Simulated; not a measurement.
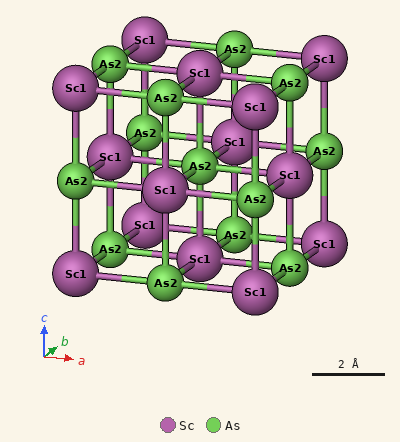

The structure as given in the input (ball-and-stick view of the cell 4 times as large as that of the calculation, set on its symmetry axes, seen slightly off an axis; atoms are numbered from 1 in the order of the input). An atom can appear more than once, as a periodic image.

**Mending a single-point calculation on ScAs**

System: ScAs (2 atoms in the cell, total charge −4).
Method of run A: DFT, PBEsol, plane waves, PAW, no spin polarisation.

Some settings of this run were made unusual or wrong on purpose. Text and figures count atoms from 1; the logs count them from 0 in places.

**Input file, run A**
```yaml
crystal:
  lattice:
    - [0.0, 2.7052838296, 2.7052838296]
    - [2.7052838296, 0.0, 2.7052838296]
    - [2.7052838296, 2.7052838296, 0.0]
  atoms:
    - { symbol: Sc, position: [0.0, 0.0, 0.0] }
    - { symbol: As, position: [0.5, 0.5, 0.5] }
kpoints:
  mp_grid: { grid: [13, 13, 13] }
scf:
  occupations: { method: fermi_dirac, width: 0.05 }
  max_iter: 100
hamiltonian:
  xc: pbesol
  pseudopotentials: { kind: paw }
output:
  forces: true
  stress: true
  eigenvalues: true
  populations: true
total_charge: -4
```

Launched with:
```bash
dft run input.yaml --threads 1 --pin off --max-ram 2048MiB --backend cpu --events-out ev --progress --plain --runs-dir out
```

Hardware: 1 thread of Arm Neoverse V2, 112 GiB of memory available, shared host.

**Output, shortened to warnings, some set-up lines, iterations and results (run A)**
```
Basis set: ecut = 420 eV, 749 PW (Γ), exchange–correlation on 54×54×54 points (8 copies of the dense FFT grid, shifted against one another)
Symmetry: 48 space group operations
k-points: 84 of 2197
Initial density: superposition of atomic densities (neutral atoms scaled as one to the charged cell's electrons: chi_scale 0, normalization atom), corrected by the library's trained network
[...]
SCF iter   1: F=—  HF=-6907.108499 eV  |F-HF|=—  |Δ(HF+E_count)|=         —  Δρ=4.24e-1  dr2=7.19e1  ethr=1.77e-3  ⟨swp⟩=5.4  Hψ=15015  notcnv=0  defer=38
SCF iter   2: F=—  HF=-6883.388500 eV  |F-HF|=—  |Δ(HF+E_count)|=    2.37e1  Δρ=1.93e-1  dr2=1.83e1  ethr=1.77e-3  ⟨swp⟩=3.9  Hψ=6148  notcnv=0  defer=126
SCF iter   3: F=—  HF=-6875.133947 eV  |F-HF|=—  |Δ(HF+E_count)|=    8.25e0  Δρ=9.80e-2  dr2=5.51e0  ethr=1.77e-3  ⟨swp⟩=3.6  Hψ=5169  notcnv=0  defer=126
SCF iter   4: F=—  HF=-6872.932761 eV  |F-HF|=—  |Δ(HF+E_count)|=    2.20e0  Δρ=4.22e-2  dr2=1.15e0  ethr=1.77e-3  ⟨swp⟩=4.1  Hψ=5002  notcnv=0  defer=110
SCF iter   5: F=—  HF=-6872.629657 eV  |F-HF|=—  |Δ(HF+E_count)|=   3.03e-1  Δρ=8.58e-3  dr2=1.83e-2  ethr=1.77e-3  ⟨swp⟩=3.5  Hψ=4063  notcnv=0  defer=108
SCF iter   6: F=—  HF=-6872.607259 eV  |F-HF|=—  |Δ(HF+E_count)|=   2.24e-2  Δρ=2.16e-3  dr2=1.03e-3  ethr=6.10e-5  ⟨swp⟩=2.3  Hψ=4342  notcnv=0  defer=99
SCF iter   7: F=—  HF=-6872.607119 eV  |F-HF|=—  |Δ(HF+E_count)|=   1.40e-4  Δρ=6.38e-4  dr2=1.08e-4  ethr=3.42e-6  ⟨swp⟩=1.3  Hψ=1944  notcnv=0  defer=100
SCF iter   8: F=—  HF=-6872.607049 eV  |F-HF|=—  |Δ(HF+E_count)|=   6.94e-5  Δρ=6.74e-5  dr2=1.55e-6  ethr=3.60e-7  ⟨swp⟩=2.3  Hψ=3185  notcnv=0  defer=99
SCF iter   9: F=—  HF=-6872.607049 eV  |F-HF|=—  |Δ(HF+E_count)|=   3.19e-8  Δρ=1.05e-5  dr2=2.85e-8  ethr=3.33e-10  ⟨swp⟩=7.8  Hψ=10707  notcnv=0
SCF iter  10: F=-6872.607049 eV  HF=-6872.607049 eV  |F-HF|=9.64e-10  |Δ(HF+E_count)|=   9.52e-9  Δρ=1.60e-6  dr2=1.29e-9  ethr=9.49e-11  ⟨swp⟩=1.9  Hψ=6011  notcnv=0
SCF 1 converged in 10 iterations: F = -6872.607049 eV  dr2 = 1.29e-9
SCF converged after 10 iterations
Free energy (F): -6872.607049 eV
Harris-Foulkes:  -6872.607049 eV  (|F-HF|=9.64e-10)
Internal energy: -6872.580331 eV  (E = F + TS)
E sigma→0 (E₀):  -6872.593690 eV
Entropy (-TS):   -0.026718 eV (-13.359 meV/atom)
Fermi energy:    14.957728 eV
--- Per-component energies (eV) ---
  E_band       = -292.588235
  E_kinetic    = 440.148345
  E_local      = -2391.390577  (includes V_loc(G=0)·N_el)
  E_nonlocal   = -566.561762
  E_hartree    = 1192.618131
  E_xc         = -226.264450
  E_vxc        = -265.612107  (∫ρ·V_xc dr)
  E_paw        = -2732.724782  (= ΣΔE_a)
  E_vpaw       = 105.591006  (= ΣTr[D̂ρ^β])
  E_aug_tail   = 0.000019  (compensation charges beyond the density's cutoff)
  E_ewald      = -2589.500709
  E_core_change = 1.095454  (= ΣΔE_core)
  E_smearing   = -0.026718  (= −TS)
  E_closure    = 0.000000  (closes the sum)
  E_deformation_potential = -75.999059  (in the stress; not in F)
  Σ components = -6872.607049   (vs F -6872.607049, Δ=0.00e0)
--- Forces (eV/Å), atoms counted from 1 ---
  atom   1  Sc    -0.00000000     0.00000000     0.00000000
  atom   2  As     0.00000000    -0.00000000     0.00000000
  max |Σ_I F_I| component: 1.97e-30 eV/Å
--- Stress (GPa, compression-positive) ---
      -58.267150       0.000000      -0.000000
        0.000000     -58.267150       0.000000
       -0.000000       0.000000     -58.267150
  P = ⅓ Tr σ = -58.2671 GPa (-582.671 kbar)
--- Löwdin populations: 2 sites ---
  site symbol       q [e]
     0     Sc     12.6720
     1     As     16.5089
  spilling = 0.027304 (of n_electrons = 30.000000)
```

What went wrong, and how is the input to be mended?

Answer. A setting was made wrong on purpose: a charge that the system can't hold (`total_charge`). So large a charge makes the cell unphysical, and its energy depends on the uniform background. The run converged all the same; its numbers are those of the faulty input and shouldn't be used. The cell is charged and computed with a neutralising background, so its energy and pressure depend on the cell and aren't those of a real crystal.

A run of the same system that converges differs from this input as follows (lines with − go, lines with + come):
```diff
-  max_iter: 100
-total_charge: -4
```

**Output, shortened to warnings, some set-up lines, iterations and results (run B)**
```
Basis set: ecut = 420 eV, 749 PW (Γ), exchange–correlation on 54×54×54 points (8 copies of the dense FFT grid, shifted against one another)
Symmetry: 48 space group operations
k-points: 84 of 2197
Initial density: superposition of atomic densities (neutral atoms: chi_scale 0, normalization atom), corrected by the library's trained network
[...]
SCF iter   1: F=—  HF=-6927.236016 eV  |F-HF|=—  |Δ(HF+E_count)|=         —  Δρ=2.74e-3  dr2=2.41e-3  ethr=1.77e-3  ⟨swp⟩=4.9  Hψ=5962  notcnv=0
SCF iter   2: F=—  HF=-6927.234647 eV  |F-HF|=—  |Δ(HF+E_count)|=   1.37e-3  Δρ=1.17e-3  dr2=4.22e-4  ethr=9.28e-6  ⟨swp⟩=2.0  Hψ=3024  notcnv=0
SCF iter   3: F=—  HF=-6927.234579 eV  |F-HF|=—  |Δ(HF+E_count)|=   6.80e-5  Δρ=3.68e-4  dr2=5.09e-5  ethr=1.62e-6  ⟨swp⟩=2.5  Hψ=2486  notcnv=0
SCF iter   4: F=—  HF=-6927.234567 eV  |F-HF|=—  |Δ(HF+E_count)|=   1.16e-5  Δρ=1.16e-4  dr2=2.71e-6  ethr=1.96e-7  ⟨swp⟩=2.0  Hψ=2436  notcnv=0
SCF iter   5: F=—  HF=-6927.234568 eV  |F-HF|=—  |Δ(HF+E_count)|=   1.02e-6  Δρ=2.86e-5  dr2=1.48e-7  ethr=1.04e-8  ⟨swp⟩=2.8  Hψ=2123  notcnv=0
SCF iter   6: F=-6927.234569 eV  HF=-6927.234569 eV  |F-HF|=4.52e-10  |Δ(HF+E_count)|=   1.13e-7  Δρ=2.51e-6  dr2=1.30e-9  ethr=3.85e-10  ⟨swp⟩=5.0  Hψ=5641  notcnv=0
SCF 1 converged in 6 iterations: F = -6927.234569 eV  dr2 = 1.30e-9
SCF converged after 6 iterations
Free energy (F): -6927.234569 eV
Harris-Foulkes:  -6927.234569 eV  (|F-HF|=4.52e-10)
Internal energy: -6927.232167 eV  (E = F + TS)
E sigma→0 (E₀):  -6927.233368 eV
Entropy (-TS):   -0.002402 eV (-1.201 meV/atom)
Fermi energy:    11.316493 eV
--- Per-component energies (eV) ---
  E_band       = -352.265622
  E_kinetic    = 367.473486
  E_local      = -2384.263677  (includes V_loc(G=0)·N_el)
  E_nonlocal   = -585.725343
  E_hartree    = 1172.832790
  E_xc         = -184.359107
  E_vxc        = -210.906899  (∫ρ·V_xc dr)
  E_paw        = -2724.785081  (= ΣΔE_a)
  E_vpaw       = 115.490387  (= ΣTr[D̂ρ^β])
  E_aug_tail   = 0.000019  (compensation charges beyond the density's cutoff)
  E_ewald      = -2589.500709
  E_core_change = 1.095454  (= ΣΔE_core)
  E_smearing   = -0.002402  (= −TS)
  E_closure    = -0.000000  (closes the sum)
  Σ components = -6927.234569   (vs F -6927.234569, Δ=0.00e0)
--- Forces (eV/Å), atoms counted from 1 ---
  atom   1  Sc    -0.00000000    -0.00000000    -0.00000000
  atom   2  As     0.00000000    -0.00000000    -0.00000000
  max |Σ_I F_I| component: 1.31e-30 eV/Å
--- Stress (GPa, compression-positive) ---
       -0.002907       0.000000       0.000000
        0.000000      -0.002907       0.000000
        0.000000      -0.000000      -0.002907
  P = ⅓ Tr σ = -0.0029 GPa (-0.029 kbar)
--- Löwdin populations: 2 sites ---
  site symbol       q [e]
     0     Sc     10.3216
     1     As     15.6169
  spilling = 0.002367 (of n_electrons = 26.000000)
```

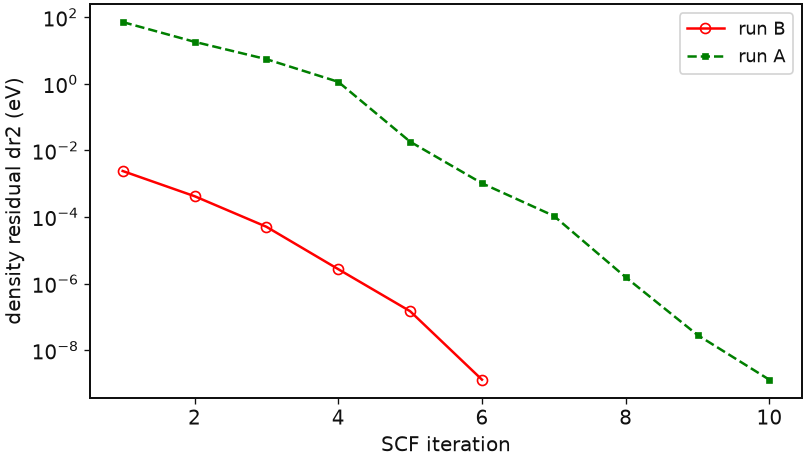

Convergence of the two runs: density residual dr2 against the SCF iteration. Run B takes 6 iterations in all, and run A takes 10.

**The two runs side by side**

```tsv
quantity	run A	run B
outcome	converged	converged
free energy per atom (eV)	−3436.3035	−3463.6173
energy per atom, smearing taken to zero (eV)	−3436.2968	−3463.6167
pressure (GPa)	−58.27	0.00
largest force (eV/Å)	0.000	0.000
SCF iterations	10	6
irreducible k-points	84	84
plane waves at Γ	749	749
wall time (shared host)	7.1 s	3.5 s
```

The total energies belong to different systems, so their difference says nothing on which is more stable or more accurate. The pressure goes from −58.27 to 0.00 GPa. A charged cell is computed with a uniform neutralising background, so its energy and pressure depend on the cell and aren't those of a real crystal. The SCF takes 6 iterations against 10. On the same kind of shared host run B took about 0.5 times as long.
